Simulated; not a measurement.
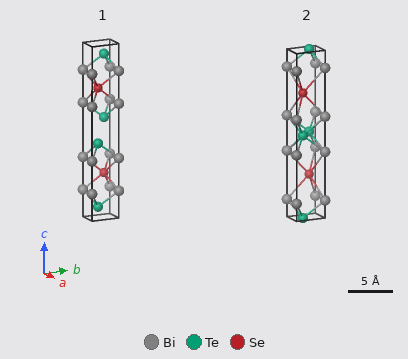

Two geometries of a crystal of Bi₂Te₂Se (built on the Y2Co2I-194 type type), drawn at one scale. One is the start of a relaxation, the other its converged end. Style: ball-and-stick. Shown: the cell of the calculation, slightly off an axis.

Method: DFT, PBEsol, plane waves, PAW. (plane-wave cutoff 420 eV; k-point mesh 6 × 6 × 2; occupations fermi dirac; smearing width 0.03 eV; no spin polarisation; cell and atoms relaxed; force threshold 0.01 eV/Å; at most 120 steps)

Which one is relaxed?

Answer. Structure 1 is the relaxed one. The energy falls by 1387 meV per atom in 11 accepted moves (12 points after the start). The largest force component goes from 1.8 to 0.0084 eV/Å. Pressure: 6.77 GPa at the start and −0.02 GPa at the end. At 1 point the geometry stayed and the basis and grid were re-selected for the new cell (energy shift of 0.3 meV per atom at most each time). The largest moves relative to the cell, 1.28 Å, are those of Te atoms. Largest moves by element: Te 1.28 Å, Bi 1.03 Å. Se stays in place. Cell: a = b 4.526 → 4.274 Å (−5.6 %), c 19.309 → 20.063 Å (+3.9 %). Volume −7.3 %. Some distances before and after: Bi–Te 3.356 → 5.130 Å, Te–Te 2.617 → 3.678 Å, Bi–Se 3.828 → 3.103 Å, Bi–Te 3.262 → 3.037 Å. Near contacts open: Bi–Te (3.36 → 5.13 Å), Te–Te (2.62 → 3.68 Å). The space group stays P6_3/mmc (No. 194). The run took 92 s on 4 threads of Arm Neoverse V2, on a shared host, peak memory 1.2 GiB.

Limits of the set-up: without a dispersion correction the spacing of layers or molecules that only dispersion holds together is unreliable.
